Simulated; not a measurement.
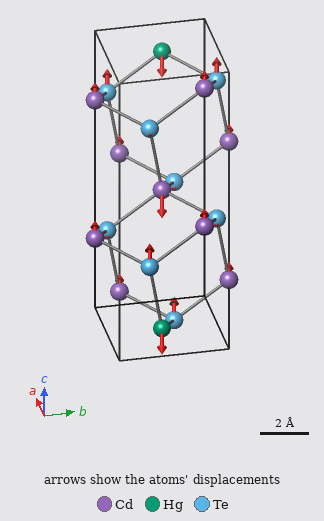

One vibrational mode of a crystal of Cd₃HgTe₄ (a generated structure) at the zone centre. The red arrows give the relative displacements of the atoms. Style: ball-and-stick. Shown: the cell of the calculation, from a free direction.

Method: DFT PBE, scalar-relativistic, plane waves, PAW.

Input file:
```yaml
crystal:
  lattice:
    - [4.6876420437, 0.0, 0.0]
    - [0.0, 4.6876420437, 0.0]
    - [0.0, 0.0, 13.2419215544]
  atoms:
    - { symbol: Cd, position: [0.0, 0.0, 0.7494850268] }
    - { symbol: Cd, position: [0.0, 0.0, 0.2505149732] }
    - { symbol: Cd, position: [0.5, 0.5, 0.5] }
    - { symbol: Hg, position: [0.5, 0.5, 0.0] }
    - { symbol: Te, position: [0.5, 0.0, 0.873927855] }
    - { symbol: Te, position: [0.0, 0.5, 0.126072145] }
    - { symbol: Te, position: [0.5, 0.0, 0.3752864386] }
    - { symbol: Te, position: [0.0, 0.5, 0.6247135614] }
basis:
  ecutwfc: 420
kpoints:
  mp_grid: { grid: [8, 8, 4] }
hamiltonian:
  xc: pbe
scf:
  occupations: { method: gaussian, width: 0.01 }
output:
  eigenvalues: true
phonons:
  method: dfpt
  eigenvectors: true
  qmesh: [2, 2, 1]
  temperatures: { t_max: 1000, t_step: 100 }
  qpath:
    path:
      - [[0.0, 0.0, 0.0], [0.0, 0.5, 0.0], [0.5, 0.5, 0.0], [0.0, 0.0, 0.0], [0.0, 0.0, 0.5], [0.0, 0.5, 0.5], [0.5, 0.5, 0.5], [0.0, 0.0, 0.5]]
      - [[0.0, 0.5, 0.0], [0.0, 0.5, 0.5]]
      - [[0.5, 0.5, 0.0], [0.5, 0.5, 0.5]]
    npoints: 8
```

Command:
```bash
dft run input.yaml --threads 4 --pin off --max-ram 8192MiB --backend cpu --events-out ev --progress --plain --runs-dir out
```

Frequencies are those without the non-analytic (LO–TO) term.

> Give the symmetry, activity and frequency of this mode.

This is the B₂ mode at 105 cm⁻¹, optical level 6 of 14, counted from below, infrared- and Raman-active by symmetry. All motion is along c; the kinetic energy is shared as Cd 35 %, Hg 34 %, Te 31 %.
